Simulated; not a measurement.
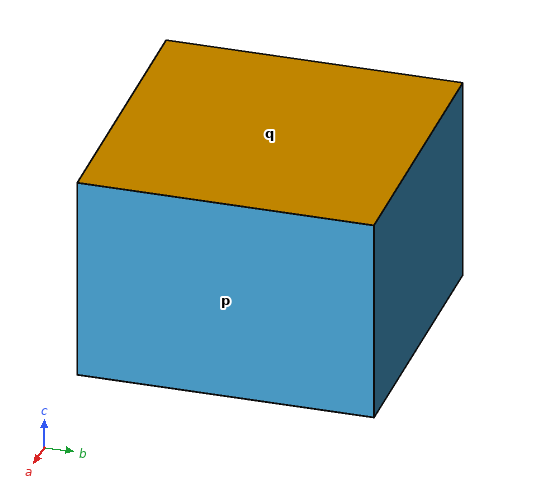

Crystal habit computed by the BFDH rule (growth rate of a face proportional to 1/d, systematic absences taken into account). This is a geometric estimate, not an energy calculation. Faces of one form share a colour. Cell of AlGaAs2: space group P4/mmm (No. 123), a = 3.779 Å, b = 3.779 Å, c = 5.345 Å, α = 90.00°, β = 90.00°, γ = 90.00°. Source: the geometry relaxed with DFT, PBE, plane waves, PAW; the starting structure was generated, so it need not be a known form of this composition. Forms under 0.4 % of the area are left out.

**Which form is which colour?**

blue (p): {100} (d = 3.78 Å, 59 % of the area); yellow (q): {001} (d = 5.34 Å, 41 % of the area).

The PBE relaxation behind this (4 atoms in its input) needed 12 s of wall time on 2 threads of Arm Neoverse V1. The host was shared, and the program was a development build.
